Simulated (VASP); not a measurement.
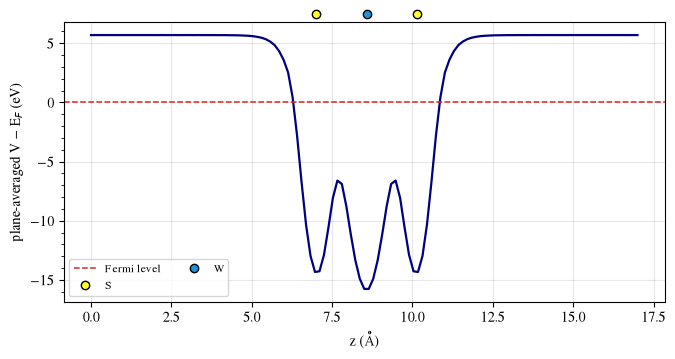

The picture shows: WS₂. Plane average of the electrostatic potential energy of an electron across the slab. Circles mark the heights of the atoms.

Computed with Kohn-Sham DFT of a periodic cell, r2SCAN, VASP PAW PBE potentials, recommended (VASP 6.6.1).

**How far above the Fermi level of the calculation is the vacuum level?**

5.7 eV. The slab has a gap, so the Fermi level lies inside it and this isn't a work function in the metallic sense.

**What are the slab's thickness and the vacuum gap?**

The outermost nuclei are 3.1 Å apart, in 3 atomic planes; the empty part of the cell is 14.0 Å wide.

Time and hardware: the r2SCAN single point behind this (3 atoms in its input) took 4.7 min of wall time on one MPI rank of Intel Xeon Platinum 8259CL (Skylake/Cascade Lake). The host was shared with other jobs, which can slow a run.
